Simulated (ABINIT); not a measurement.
# Geometry relaxation of Ge (part 3 of 3)

The same run, continued: Ge (3 atoms in the cell); Kohn-Sham DFT of a periodic cell, PBEsol, PseudoDojo NC SR PBEsol v0.4.1 standard, no spin polarisation (ABINIT 10.8.3); cutoff 1061.24 eV, 5×5×5 k-mesh, fermi-dirac of 0.05 eV. The structure was built on a prototype by a generator; it need not be a known phase.

Geometry of the input (Å; fractional positions):
```
-2.6194  2.6194  2.6194
2.6194  -2.6194  2.6194
2.6194  2.6194  -2.6194
Ge 0.5000  0.0000  0.5000
Ge 0.5000  0.5000  0.0000
Ge -0.0000  0.5000  0.5000
```

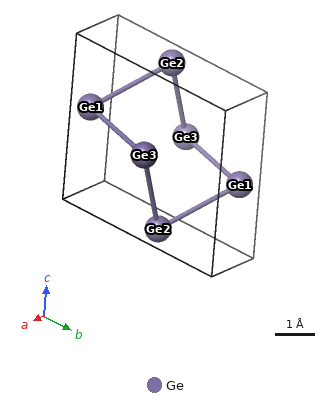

*The geometry at step 2 of the log (ball-and-stick view of the cell of the calculation, seen slightly off an axis; atoms are numbered from 1 in the order of the input).*

**Trajectory as extended XYZ (Å, eV, eV/Å), 5 frames, from step=0 to step=4**
```
3
Lattice="-2.6194 2.6194 2.6194 2.6194 -2.6194 2.6194 2.6194 2.6194 -2.6194" Properties=species:S:1:pos:R:3:forces:R:3 step=0 energy=-7280.24174
Ge    0.0000    2.6194    0.0000    0.0000   0.0000   0.0000
Ge    0.0000    0.0000    2.6194    0.0000   0.0000   0.0000
Ge    2.6194    0.0000    0.0000    0.0000   0.0000   0.0000
3
Lattice="-2.6118 2.6118 2.6118 2.6118 -2.6118 2.6118 2.6118 2.6118 -2.6118" Properties=species:S:1:pos:R:3:forces:R:3 step=1 energy=-7280.25185
Ge    0.0000    2.6118    0.0000    0.0000   0.0000   0.0000
Ge    0.0000    0.0000    2.6118    0.0000   0.0000   0.0000
Ge    2.6118    0.0000    0.0000    0.0000   0.0000   0.0000
3
Lattice="-2.5686 2.5686 2.5686 2.5686 -2.5686 2.5686 2.5686 2.5686 -2.5686" Properties=species:S:1:pos:R:3:forces:R:3 step=2 energy=-7280.27675
Ge    0.0000    2.5686    0.0000    0.0000   0.0000   0.0000
Ge    0.0000    0.0000    2.5686    0.0000   0.0000   0.0000
Ge    2.5686    0.0000    0.0000    0.0000   0.0000   0.0000
3
Lattice="-2.5724 2.5724 2.5724 2.5724 -2.5724 2.5724 2.5724 2.5724 -2.5724" Properties=species:S:1:pos:R:3:forces:R:3 step=3 energy=-7280.27697
Ge    0.0000    2.5724    0.0000    0.0000   0.0000   0.0000
Ge    0.0000    0.0000    2.5724    0.0000   0.0000   0.0000
Ge    2.5724    0.0000    0.0000    0.0000   0.0000   0.0000
3
Lattice="-2.5722 2.5722 2.5722 2.5722 -2.5722 2.5722 2.5722 2.5722 -2.5722" Properties=species:S:1:pos:R:3:forces:R:3 step=4 energy=-7280.27697
Ge    0.0000    2.5722    0.0000    0.0000   0.0000   0.0000
Ge    0.0000    0.0000    2.5722    0.0000   0.0000   0.0000
Ge    2.5722    0.0000    0.0000    0.0000   0.0000   0.0000
```

**Key numbers**

- outcome: converged
- space group (tolerance 0.01 Å): Im-3m (229)
- electrons treated: 42
- free energy: −7280.2770 eV
- Fermi energy: 3.872 eV
- gap on the k-point mesh: none (metallic)
- pressure: 0.00 GPa
- final volume: 68.07 Å³
- largest force (length of the vector) at the end: under 0.001 eV/Å
- final cell: a = 4.455 Å, b = 4.455 Å, c = 4.455 Å, α = 109.47°, β = 109.47°, γ = 109.47°
- hardware: 1 thread of AMD EPYC (Zen 5), 32 GiB of memory available, shared host
- wall time: 2.9 min
- peak memory: 0.14 GiB
